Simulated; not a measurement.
**Geometry relaxation of TiSi₁₆ (part 1 of 2)**

The run: geometry relaxation of TiSi₁₆ (defect cell, 17 atoms in the cell). Method and program: DFT PBE, scalar-relativistic, plane waves, PAW, PAW set soft_1, no spin polarisation.

It belongs to a series of runs on one base structure; here: start relaxed.

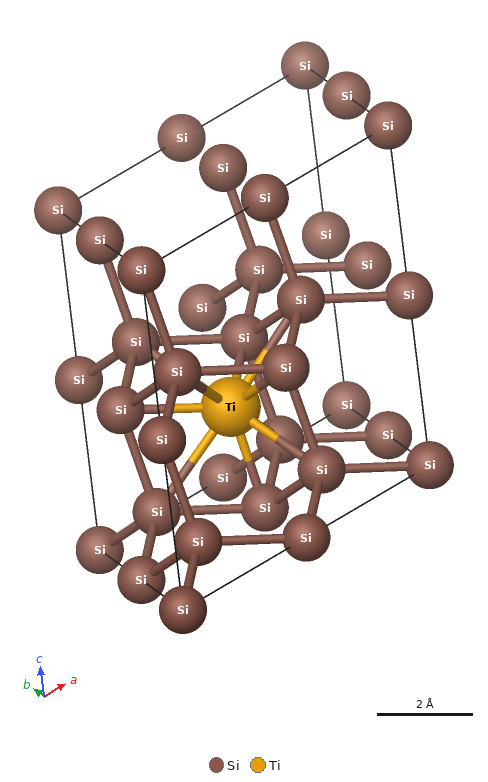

Fig. 1: The structure as given in the input (ball-and-stick view of the cell of the calculation, seen slightly off an axis). Near neighbours in the crystal (not all of them lie inside the picture): Si has 4 Si at 2.35 Å; Si has 4 Si at 2.35 Å and 1 Ti at 2.31 to 2.77 Å; Ti has 10 Si at 2.31 to 2.77 Å.

**Results in brief**

```tsv
quantity	value
outcome	converged
electrons treated	76
free energy	−12670.2261 eV
Fermi energy	7.590 eV
final volume	320.21 Å³
largest force (length of the vector) at the end	0.060 eV/Å
hardware	1 thread of Arm Neoverse V1, 24 GiB of memory available, shared host
wall time	34 s
peak memory	0.56 GiB
```

The k-point mesh may be coarse for a cell of this size, so the results may not be converged.

**The input**
```yaml
crystal:
  lattice:
    - [0.0, 5.43, 5.43]
    - [5.43, 0.0, 5.43]
    - [5.43, 5.43, 0.0]
  atoms:
    - { symbol: Si, position: [0.0, 0.0, 0.0] }
    - { symbol: Si, position: [0.125, 0.125, 0.125] }
    - { symbol: Si, position: [0.0, 0.0, 0.5] }
    - { symbol: Si, position: [0.125, 0.125, 0.625] }
    - { symbol: Si, position: [0.0, 0.5, 0.0] }
    - { symbol: Si, position: [0.125, 0.625, 0.125] }
    - { symbol: Si, position: [0.0, 0.5, 0.5] }
    - { symbol: Si, position: [0.125, 0.625, 0.625] }
    - { symbol: Si, position: [0.5, 0.0, 0.0] }
    - { symbol: Si, position: [0.625, 0.125, 0.125] }
    - { symbol: Si, position: [0.5, 0.0, 0.5] }
    - { symbol: Si, position: [0.625, 0.125, 0.625] }
    - { symbol: Si, position: [0.5, 0.5, 0.0] }
    - { symbol: Si, position: [0.625, 0.625, 0.125] }
    - { symbol: Si, position: [0.5, 0.5, 0.5] }
    - { symbol: Si, position: [0.625, 0.625, 0.625] }
    - { symbol: Ti, position: [0.3802992, 0.368939, 0.3707254] }
basis:
  ecutwfc: 420.0
kpoints:
  mp_grid: { grid: [2, 2, 2] }
hamiltonian:
  xc: pbe
  pseudopotentials: { kind: paw, paw: { folder: soft_1 } }
scf:
  occupations: { method: fermi_dirac, width: 0.02 }
  lower_state_search: "off"
relax:
  f_tol: 0.08
  max_steps: 25
  adjacent_minimum: "off"
output:
  write_density: true
  write_potential: true
  elf: true
  volumetric_format: npy
```

Launch command:
```bash
dft run input.yaml --threads 1 --pin off --max-ram 3072MiB --backend cpu --events-out ev --progress --plain --runs-dir out
```

**The program's output**
```
Engine: dft, aarch64-unknown-linux-gnu
Pseudopotentials: kind: paw
Pseudopotential: Si, paw, valence charge 4, recommended cutoff 420 eV (normal), [file]
Pseudopotential: Ti, paw, valence charge 12, recommended cutoff 420 eV (normal), [file]
Functional definition: PBE
  parameter kappa = 0.804
  parameter beta = 0.06672455060314922
  exchange = pbe_x(kappa = kappa, mu = beta*pi^2/3)
  correlation = pbe_c(beta = beta)
Crystal: 17 atoms, lattice volume = 320.206 Å³
Basis set: ecut = 420 eV, 6231 PW (Γ), exchange–correlation on 108×108×108 points (8 copies of the dense FFT grid, shifted against one another)
Bands: 55, of which v1, the nominal top of the filled ones, is band 38 counted from 1 (37 counted from 0)
Symmetry: 1 space group operations
Space group: P1 (ITA 1), of the structure as read, at distance tolerance 6.8e-5 Å
k-points: 8
Non-local potential: Si, projectors of the file, l = 0: 2, l = 1: 2, l = 2: 1
Non-local potential: Ti, projectors of the file, l = 0: 3, l = 1: 2, l = 2: 3, l = 3: 1
PAW form: soft (Blöchl's): semilocal exchange-correlation on the pseudo side does not see the compensation charge
PAW one-centre angular grid: Si, 110 points (default); XC on 64 Gauss nodes
PAW one-centre angular grid: Ti, 590 points (default); XC on 64 Gauss nodes
Initial density: superposition of atomic densities (chi_scale 0.1, normalization cell, long waves kept (reshape's long-wave potential 0.02 eV rms))
Initial wavefunctions: pseudopotential atomic-orbital guess
Functional: x = pbe(κ = 0.804, μ = 0.2195149727645171), c = pbe(β = 0.06672455060314922)
SCF iter   1: F=—  HF=-12677.442858 eV  |F-HF|=—  |Δ(HF+E_count)|=         —  Δρ=9.98e-2  dr2=8.71e1  ethr=3.10e-3  ⟨swp⟩=7.2  Hψ=2215  notcnv=0  defer=31
preconditioner: auto → Kerker (q_TF=auto, 2.147 Å⁻¹)  [metal: Δε(μ)=0.013 eV  Ē_g=7.612 eV  σ=0.020 eV  W_gap=0.16  n_scr=58 (ndim 8)  ℏωp=17.1 eV  f_vac=0.000  D(μ)=29.67/eV (n_scr^D=338)]
SCF iter   2: F=—  HF=-12672.242561 eV  |F-HF|=—  |Δ(HF+E_count)|=    5.20e0  Δρ=4.81e-2  dr2=2.33e1  ethr=3.10e-3  ⟨swp⟩=4.4  Hψ=973  notcnv=0  defer=64
SCF iter   3: F=—  HF=-12669.840219 eV  |F-HF|=—  |Δ(HF+E_count)|=    2.40e0  Δρ=7.50e-3  dr2=4.46e-1  ethr=3.10e-3  ⟨swp⟩=4.0  Hψ=845  notcnv=0  defer=64
SCF iter   4: F=—  HF=-12669.816175 eV  |F-HF|=—  |Δ(HF+E_count)|=   2.40e-2  Δρ=2.66e-3  dr2=4.15e-2  ethr=5.86e-4  ⟨swp⟩=2.9  Hψ=582  notcnv=0  defer=58
SCF iter   5: F=—  HF=-12669.825154 eV  |F-HF|=—  |Δ(HF+E_count)|=   8.98e-3  Δρ=1.19e-3  dr2=8.52e-3  ethr=5.46e-5  ⟨swp⟩=2.5  Hψ=643  notcnv=0  defer=58
SCF iter   6: F=—  HF=-12669.825986 eV  |F-HF|=—  |Δ(HF+E_count)|=   8.32e-4  Δρ=4.07e-4  dr2=8.90e-4  ethr=1.12e-5  ⟨swp⟩=3.0  Hψ=760  notcnv=0  defer=58
SCF iter   7: F=—  HF=-12669.826216 eV  |F-HF|=—  |Δ(HF+E_count)|=   2.30e-4  Δρ=1.58e-4  dr2=9.29e-5  ethr=1.17e-6  ⟨swp⟩=2.0  Hψ=613  notcnv=0  defer=58
SCF iter   8: F=-12669.826218 eV  HF=-12669.826219 eV  |F-HF|=1.15e-7  |Δ(HF+E_count)|=   2.73e-6  Δρ=3.31e-5  dr2=8.34e-6  ethr=1.22e-7  ⟨swp⟩=11.5  Hψ=3573  notcnv=0
SCF 1 converged in 8 iterations: F = -12669.826218 eV  dr2 = 8.34e-6
  greatest PAW one-centre occupation: 0.998 electrons in one spin orbital (limit 2), on the Ti atom at site 16 (counted from 0), in its partial waves of l = 0
relax step   1: F+E_penalty+E_count = -12669.82621839 eV  Δ(F+E_penalty+E_count) = +0.000e0 eV  max|allowed force component| = 1.225e0 eV/Å  Δτ_max = 0.0000 Å  (8 SCF iters, dr2 threshold 1.00e-4 eV, accepted)
Initial density: handed on by an earlier stage of this run
Initial wavefunctions: those handed on with the density
iter 1 solved again at ethr=1.21e-3 eV; its pass at ethr=3.10e-3 eV (dr2=9.21e-1 eV) is discarded
SCF iter   1: F=—  HF=-12670.295183 eV  |F-HF|=—  |Δ(HF+E_count)|=         —  Δρ=9.37e-3  dr2=9.16e-1  ethr=1.21e-3  ⟨swp⟩=1.0  Hψ=1626  notcnv=0  defer=58
preconditioner: auto → Resta (q_TF=auto, 2.147 Å⁻¹)  ε∞=6.0  [insulator: Δε(μ)=0.084 eV  Ē_g=7.632 eV  σ=0.020 eV  W_gap=0.75  n_scr=58 (ndim 8)  ℏωp=17.1 eV  f_vac=0.000  D(μ)=14.51/eV (n_scr^D=136)  ε∞_Penn≈6.0]
SCF iter   2: F=—  HF=-12670.214987 eV  |F-HF|=—  |Δ(HF+E_count)|=   8.02e-2  Δρ=3.95e-3  dr2=1.53e-1  ethr=1.21e-3  ⟨swp⟩=2.0  Hψ=442  notcnv=0  defer=58
SCF iter   3: F=—  HF=-12670.199134 eV  |F-HF|=—  |Δ(HF+E_count)|=   1.59e-2  Δρ=4.50e-4  dr2=6.45e-4  ethr=2.02e-4  ⟨swp⟩=2.6  Hψ=492  notcnv=0  defer=61
SCF iter   4: F=—  HF=-12670.199302 eV  |F-HF|=—  |Δ(HF+E_count)|=   1.68e-4  Δρ=1.50e-4  dr2=1.17e-4  ethr=8.48e-7  ⟨swp⟩=2.0  Hψ=765  notcnv=0  defer=79
iter 5 did not close the SCF: its close was put off for the readings that it lacked (scf_convergence_deferred on its scf_iter line)
SCF iter   5: F=-12670.199307 eV  HF=-12670.199306 eV  |F-HF|=1.04e-6  |Δ(HF+E_count)|=   4.21e-6  Δρ=3.59e-5  dr2=7.48e-6  ethr=1.54e-7  ⟨swp⟩=2.5  Hψ=611  notcnv=0  defer=79
SCF iter   6: F=-12670.199309 eV  HF=-12670.199309 eV  |F-HF|=7.75e-8  |Δ(HF+E_count)|=   3.06e-6  Δρ=1.02e-5  dr2=4.83e-7  ethr=9.85e-9  ⟨swp⟩=8.9  Hψ=3009  notcnv=0
SCF 2 converged in 6 iterations: F = -12670.199309 eV  dr2 = 4.83e-7
  greatest PAW one-centre occupation: 0.999 electrons in one spin orbital (limit 2), on the Ti atom at site 16 (counted from 0), in its partial waves of l = 0
relax step   2: F+E_penalty+E_count = -12670.19930947 eV  Δ(F+E_penalty+E_count) = -3.731e-1 eV  max|allowed force component| = 3.605e-1 eV/Å  Δτ_max = 0.0575 Å  (6 SCF iters, dr2 threshold 9.37e-5 eV, accepted)
SCF iter   1: F=—  HF=-12670.235033 eV  |F-HF|=—  |Δ(HF+E_count)|=         —  Δρ=3.06e-3  dr2=9.79e-2  ethr=1.49e-3  ⟨swp⟩=3.9  Hψ=728  notcnv=0  defer=58
preconditioner: auto → Resta (q_TF=auto, 2.147 Å⁻¹)  ε∞=6.1  [insulator: Δε(μ)=0.075 eV  Ē_g=7.601 eV  σ=0.020 eV  W_gap=0.72  n_scr=58 (ndim 8)  ℏωp=17.1 eV  f_vac=0.000  D(μ)=16.34/eV (n_scr^D=168)  ε∞_Penn≈6.1]
SCF iter   2: F=—  HF=-12670.228086 eV  |F-HF|=—  |Δ(HF+E_count)|=   6.95e-3  Δρ=1.36e-3  dr2=1.88e-2  ethr=1.29e-4  ⟨swp⟩=1.5  Hψ=530  notcnv=0  defer=61
SCF iter   3: F=—  HF=-12670.226190 eV  |F-HF|=—  |Δ(HF+E_count)|=   1.90e-3  Δρ=1.22e-4  dr2=1.31e-4  ethr=2.48e-5  ⟨swp⟩=2.4  Hψ=629  notcnv=0  defer=64
SCF iter   4: F=—  HF=-12670.226085 eV  |F-HF|=—  |Δ(HF+E_count)|=   1.05e-4  Δρ=4.37e-5  dr2=1.70e-5  ethr=1.73e-7  ⟨swp⟩=2.0  Hψ=604  notcnv=0  defer=64
iter 5 did not close the SCF: its close was put off for the readings that it lacked (scf_convergence_deferred on its scf_iter line)
SCF iter   5: F=-12670.226082 eV  HF=-12670.226083 eV  |F-HF|=9.60e-7  |Δ(HF+E_count)|=   1.43e-6  Δρ=1.29e-5  dr2=1.31e-6  ethr=2.24e-8  ⟨swp⟩=2.9  Hψ=647  notcnv=0  defer=64
SCF iter   6: F=-12670.226083 eV  HF=-12670.226083 eV  |F-HF|=2.03e-8  |Δ(HF+E_count)|=   9.70e-8  Δρ=2.43e-6  dr2=4.09e-8  ethr=1.72e-9  ⟨swp⟩=8.4  Hψ=2814  notcnv=0
SCF 3 converged in 6 iterations: F = -12670.226083 eV  dr2 = 4.09e-8
relax step   3: F+E_penalty+E_count = -12670.22608307 eV  Δ(F+E_penalty+E_count) = -2.677e-2 eV  max|allowed force component| = 4.388e-2 eV/Å  Δτ_max = 0.0248 Å  (6 SCF iters, dr2 threshold 8.12e-6 eV, accepted)
iter 1 solved again at ethr=4.78e-11 eV; its pass at ethr=3.10e-3 eV (dr2=3.63e-8 eV) is discarded
SCF iter   1: F=—  HF=-12670.226152 eV  |F-HF|=—  |Δ(HF+E_count)|=         —  Δρ=2.45e-6  dr2=3.64e-8  ethr=4.78e-11  ⟨swp⟩=1.0  Hψ=1090  notcnv=0  defer=64
preconditioner: auto → Resta (q_TF=auto, 2.147 Å⁻¹)  ε∞=6.1  [insulator: Δε(μ)=0.068 eV  Ē_g=7.591 eV  σ=0.020 eV  W_gap=0.68  n_scr=58 (ndim 8)  ℏωp=17.1 eV  f_vac=0.000  D(μ)=18.13/eV (n_scr^D=168)  ε∞_Penn≈6.1]
iter 2 did not close the SCF: its close was put off for the readings that it lacked (scf_convergence_deferred on its scf_iter line)
SCF iter   2: F=-12670.226083 eV  HF=-12670.226083 eV  |F-HF|=2.80e-9  |Δ(HF+E_count)|=   6.91e-5  Δρ=1.41e-6  dr2=1.20e-8  ethr=4.78e-11  ⟨swp⟩=2.1  Hψ=648  notcnv=0  defer=64
iter 3 did not close the SCF: its close was put off for the readings that it lacked (scf_convergence_deferred on its scf_iter line)
SCF iter   3: F=-12670.226083 eV  HF=-12670.226083 eV  |F-HF|=2.56e-10  |Δ(HF+E_count)|=   2.21e-9  Δρ=4.45e-7  dr2=1.04e-9  ethr=1.58e-11  ⟨swp⟩=2.0  Hψ=524  notcnv=0  defer=64
iter 4 did not close the SCF: its close was put off for the readings that it lacked (scf_convergence_deferred on its scf_iter line)
SCF iter   4: F=-12670.226083 eV  HF=-12670.226083 eV  |F-HF|=1.04e-10  |Δ(HF+E_count)|=  4.15e-10  Δρ=1.92e-7  dr2=1.78e-10  ethr=1.37e-12  ⟨swp⟩=2.8  Hψ=601  notcnv=0  defer=64
iter 5 did not close the SCF: its close was put off for the readings that it lacked (scf_convergence_deferred on its scf_iter line)
SCF iter   5: F=-12670.226083 eV  HF=-12670.226083 eV  |F-HF|=1.82e-12  |Δ(HF+E_count)|=  1.40e-10  Δρ=2.88e-8  dr2=2.93e-12  ethr=1.00e-12  ⟨swp⟩=2.0  Hψ=472  notcnv=0  defer=64
SCF iter   6: F=-12670.226083 eV  HF=-12670.226083 eV  |F-HF|=0.00e0  |Δ(HF+E_count)|=  1.82e-12  Δρ=1.11e-8  dr2=3.40e-13  ethr=1.00e-12  ⟨swp⟩=5.0  Hψ=1754  notcnv=0
SCF 4 converged in 6 iterations: F = -12670.226083 eV  dr2 = 3.40e-13
relax step   4: F+E_penalty+E_count = -12670.22608309 eV  Δ(F+E_penalty+E_count) = -2.294e-8 eV  max|allowed force component| = 4.393e-2 eV/Å  Δτ_max = 0.0000 Å  (6 SCF iters, accepted)
```

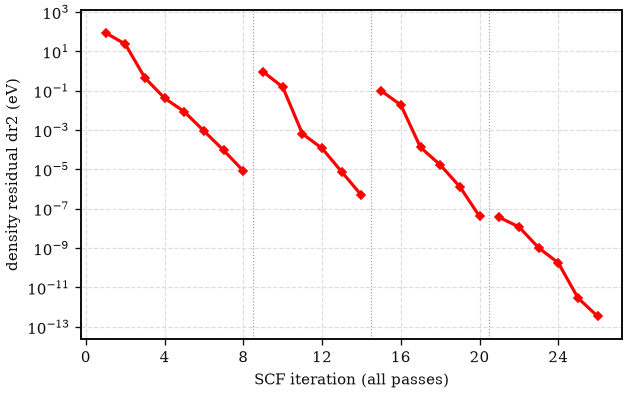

Fig. 2: Convergence of the self-consistent field: density residual dr2 against the SCF iteration. The dotted lines part the SCF passes of the relaxation: geometry steps, rejected trials and re-solves on a re-selected basis. The passes take 8, 6, 6 and 6 iterations.

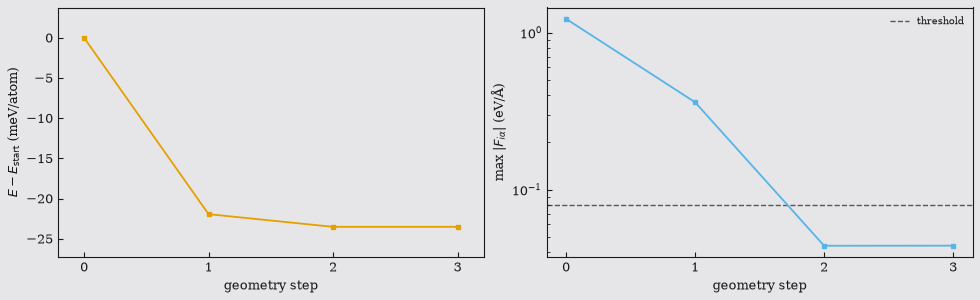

Fig. 3: Progress of the relaxation, step by step (the first geometry is step 0 here and step 1 in the log).

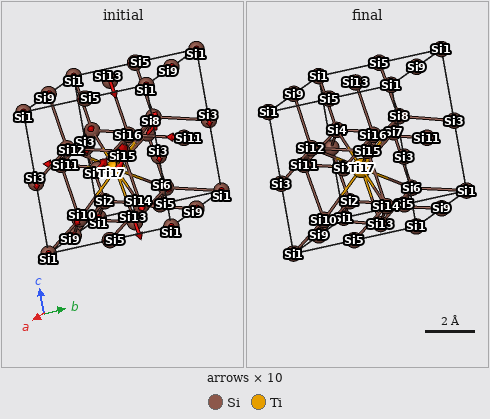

Fig. 4: Before (left) and after (right) the relaxation, at one scale (ball-and-stick view of the cell of the calculation, seen slightly off an axis). The red arrows give the displacements, magnified 10 times. After 3 geometry steps the energy has fallen by 23.5 meV per atom. Largest force component: 1.2 eV/Å at the start, 0.044 eV/Å at the end. Si13 moves most: 0.080 Å. By element the largest moves are Si 0.080 Å, Ti 0.053 Å. The lattice vectors keep their values. Among the contacts that change: Si11–Ti17 2.314 → 2.429 Å, Si13–Ti17 2.325 → 2.430 Å, Si10–Ti17 2.659 → 2.751 Å, Si11–Si16 2.351 → 2.271 Å. Among the angles that change: Si3–Si8–Si5 109.5° → 112.2°, Si1–Si6–Ti17 126.2° → 123.8°, Si8–Si7–Ti17 71.6° → 69.3°. (Atoms are counted from 1 in the order of the input.)

```
NSCF: frozen V_eff on 8 k-points
the band table was solved once a step of the walk had ended and its energy, with any forces and stress, was formed, with the checks that follow a solve (2818 applications of the Hamiltonian). They found nothing against the state; the energy, forces and stress were not computed again (output.eigenvalues in the input reference)
SCF converged after 6 iterations
Free energy (F): -12670.226083 eV
Harris-Foulkes:  -12670.226083 eV  (|F-HF|=0.00e0)
Internal energy: -12670.202087 eV  (E = F + TS)
E sigma→0 (E₀):  -12670.214085 eV
Entropy (-TS):   -0.023996 eV (-1.412 meV/atom)
Fermi energy:    7.590319 eV
--- Per-component energies (eV) ---
  E_band       = -107.530203
  E_kinetic    = 946.185487
  E_local      = -2115.236834  (includes V_loc(G=0)·N_el)
  E_nonlocal   = 426.968322
  E_hartree    = 875.591047
  E_xc         = -1023.381591
  E_vxc        = -914.981600  (∫ρ·V_xc dr)
  E_paw        = -9229.266794  (= ΣΔE_a)
  E_vpaw       = -201.648187  (= ΣTr[D̂ρ^β])
  E_aug_tail   = 0.000518  (compensation charges beyond the density's cutoff)
  E_ewald      = -2551.062243
  E_smearing   = -0.023996  (= −TS)
  E_closure    = 0.000000  (closes the sum)
  Σ components = -12670.226083   (vs F -12670.226083, Δ=0.00e0)
```
